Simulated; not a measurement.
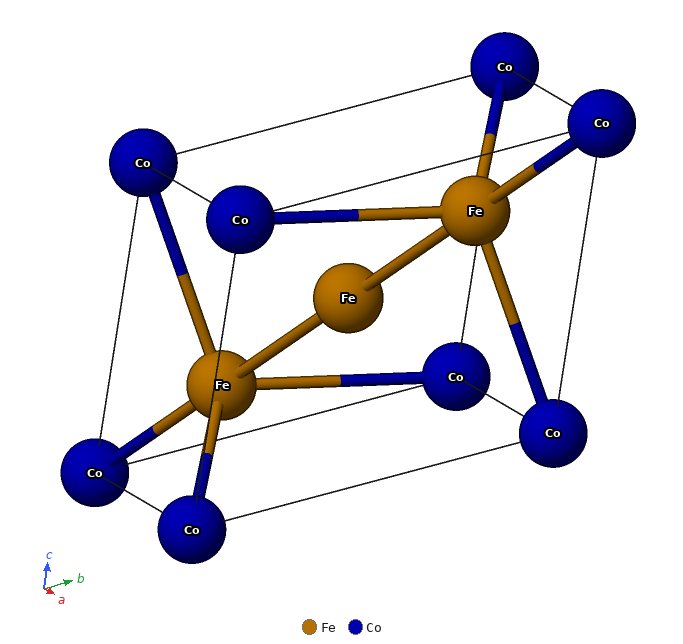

The image is a ball-and-stick drawing of a crystal, viewed slightly off an axis. Lines trace the edges of the simulation cell.

The input file of the run:
```yaml
crystal:
  lattice:
    - [0.0, 2.9395953802, 2.9395953802]
    - [2.9395953802, 0.0, 2.9395953802]
    - [2.9395953802, 2.9395953802, 0.0]
  atoms:
    - { symbol: Fe, position: [0.5, 0.5, 0.5], spin: 2.63 }
    - { symbol: Fe, position: [0.25, 0.25, 0.25], spin: 2.91 }
    - { symbol: Fe, position: [0.75, 0.75, 0.75], spin: 2.91 }
    - { symbol: Co, position: [0.0, 0.0, 0.0], spin: 2.01 }
basis:
  ecutwfc: 420
kpoints:
  mp_grid: { grid: [14, 14, 14] }
hamiltonian:
  xc: pbe
scf:
  occupations: { method: gaussian, width: 0.1 }
output:
  forces: true
  stress: true
  eigenvalues: true
  populations: true
  write_density: true
  write_potential: true
  elf: true
  volumetric_format: npy
magnetization:
  spin_polarized: true
```
Run as:
```sh
dft run input.yaml --threads 4 --pin off --max-ram 8192MiB --backend cpu --events-out ev --progress --plain --runs-dir out
```

The calculation used DFT PBE, scalar-relativistic, plane waves, PAW, with an energy cutoff of 420 eV, the zone sampled with 14×14×14 points, Gaussian smearing of 0.1 eV, collinear spins.

**How large a gap does the method give, if there is one?**

A metal: bands cross the Fermi level.

**Give the pressure and its sign.**

The computed pressure is -14.7 GPa (stretched: it would shrink).

**Is the solution magnetic?**

Yes: the net moment is 9.6 μB and the absolute magnetisation 10.3 μB for the cell drawn.

The model was built from a random cell made by a generator, so it need not be a real form of the compound. The cell was then strained or its atoms displaced on purpose. It went into a calculation with the program.

At this level of theory the cell isn't at rest (stretched, at -15 GPa), so its distances can differ from those at equilibrium, the more so the softer the solid, and its magnetic state may change on relaxation.

Cost: the PBE single point behind this (4 atoms in its input) took 26 s of wall time on 4 threads of AMD EPYC (Zen 3), with a peak memory of 0.77 GiB. The host was shared with other jobs. The program was a development build.
